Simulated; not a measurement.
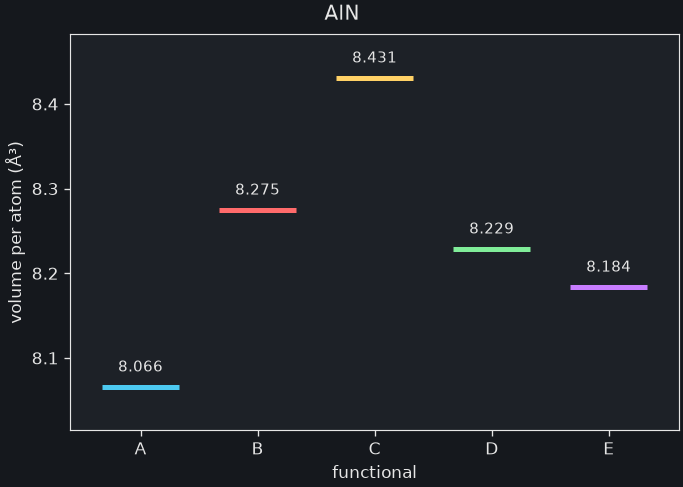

The plot gives the computed volume per atom by functional for AlN. The labels are replaced by letters. In alphabetical order the cases are: HSE06; LDA; PBE; PBEsol; r2SCAN.

Computed with an electronic-structure code: relaxed lattice of one prototype by several density functionals, zero stress, symmetry kept, spin-unpolarised plane waves.

- prototype: rocksalt
- atoms in cell: 2
- periodic directions: 3

> Which letter stands for which functional?

A: LDA (8.066 Å³); B: PBEsol (8.275 Å³); C: PBE (8.431 Å³); D: r2SCAN (8.229 Å³); E: HSE06 (8.184 Å³).

Cost: 5 timed runs behind this (inputs of 2 atoms) took 3.7 to 22 s of wall time each (median 5.1 s), on 2 threads of Arm Neoverse N1. The hosts were shared with other jobs. The program was a development build.
